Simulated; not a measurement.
Al4W

```
Al W
1.0
     4.87530    0.00000    0.00000
     0.00000    4.87530    0.00000
     0.00000    0.00000    8.48004
Al W
8 2
Direct
  0.00000 0.00000 0.80258
  0.50000 0.50000 0.30258
  0.00000 0.00000 0.19742
  0.50000 0.50000 0.69742
  0.00000 0.50000 0.00000
  0.50000 0.00000 0.50000
  0.50000 0.00000 0.00000
  0.00000 0.50000 0.50000
  0.00000 0.00000 0.50000
  0.50000 0.50000 0.00000
```

Space group I4/mmm; a structure generated by program, which may or may not match a known phase.

These are results of an electronic-structure code, DFT PBE, scalar-relativistic, plane waves, PAW, not measurements.

Question: What can the converged valence pseudo-density and electron localisation function tell about the bonding?

Answer: Al–W (2.44 Å): ρ is about 0.52 e/Å³ halfway; the ELF peaks at about 0.70 between the atoms.
Al–W (2.57 Å): ρ at the midpoint is about 0.42 e/Å³; the ELF is about 0.50 at the midpoint.

Question: Does the calculation give a band gap?

Answer: It has no gap at the Fermi level at this level of theory.

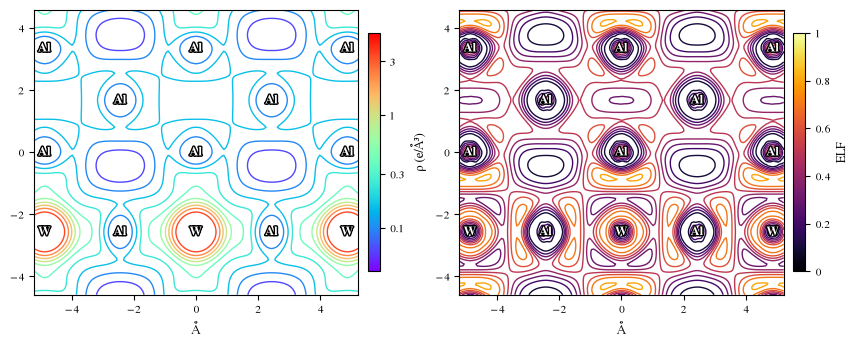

Computed valence pseudo-density and electron localisation function on the (100) plane of the conventional cell, in this order. 

In a PAW calculation such maps are meaningful between the atoms, not at the nuclei.

The PBE cell relaxation behind this (5 atoms in its input) took 94 s of wall time on one thread of Arm Neoverse V2, with a peak memory of 0.56 GiB. Launch command: `dft run input.yaml --threads 1 --pin off --max-ram 2560MiB --backend cpu --events-out ev --progress --plain --runs-dir out`. The host was shared with other jobs. The program was a development build.
